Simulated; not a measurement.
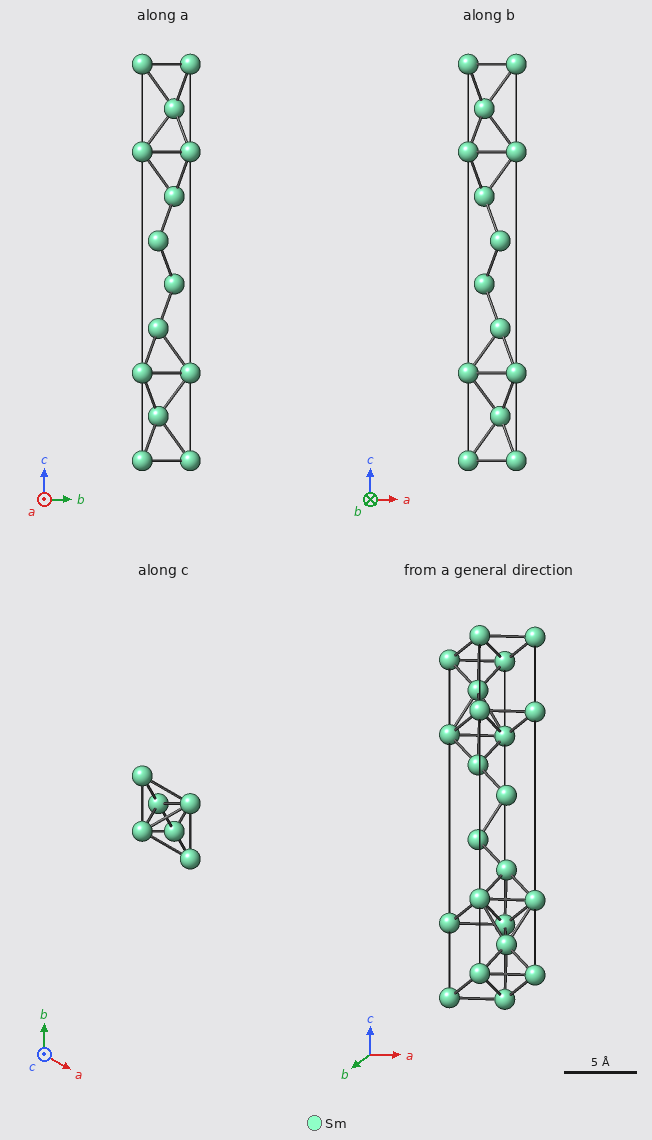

Ball-and-stick drawing of the structure, looking along the a axis, along the b axis, along the c axis and from a general direction. Lines trace the edges of the conventional unit cell.

Unit-cell dimensions: a = 3.89 Å, b = 3.89 Å, c = 27.84 Å, α = 90.00°, β = 90.00°, γ = 120.00°.

Bonding distances used: Sm–Sm up to 4.22 Å (cut-off distances).

Give the number of atoms in the outlined cell.

Answer. 9 (samarium), counting shared atoms by their share.

What lattice type does the structure have?

Answer. Rhombohedral (trigonal R) lattice; the crystal system is trigonal.

Name the space group.

Answer. R-3m (No. 166), with Sm on 3a and Sm on 6c.

Structure type?

Answer. Α-samarium (9R) type.

How far does the bonding extend?

Answer. The bonds build a three-dimensional framework.

It goes back to a structure type known for this element. The cell was then set to another volume. It was set up as input for a calculation with the program.

A run of the r2SCAN fixed-volume relaxation behind this (3 atoms in its input) was stopped at its time limit after 4.2 min of wall time on 4 threads (processor not recorded). The program was a development build.
